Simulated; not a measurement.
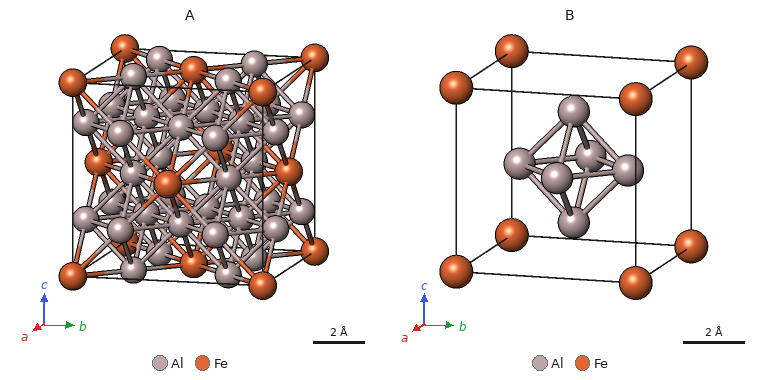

Two structures of Al6Fe, each relaxed to rest (conventional cells in solid outline, small ones repeated, not to one scale). Method: DFT PBE, scalar-relativistic, plane waves, PAW, with collinear spins.

Question: What structure does each panel show?

Answer: A: 28 atoms a cell on a face-centred cubic lattice, Fm-3m. B: 7 atoms a cell on a primitive cubic lattice, Pm-3m.

Question: Which structure wins energetically, and by what margin?

Answer: A is lower, by 1121 meV/atom at this level of theory (energies at zero smearing). Volumes: A 16.6, B 34.6 Å³/atom.

One or both may be structure types tried for this composition rather than known phases.

Timing: of two timed runs behind this (PBE cell relaxation), the shorter took 34 s of wall time and the longer 75 s, on one thread of Arm Neoverse V1 or Arm Neoverse V2. Shared hosts; development build.
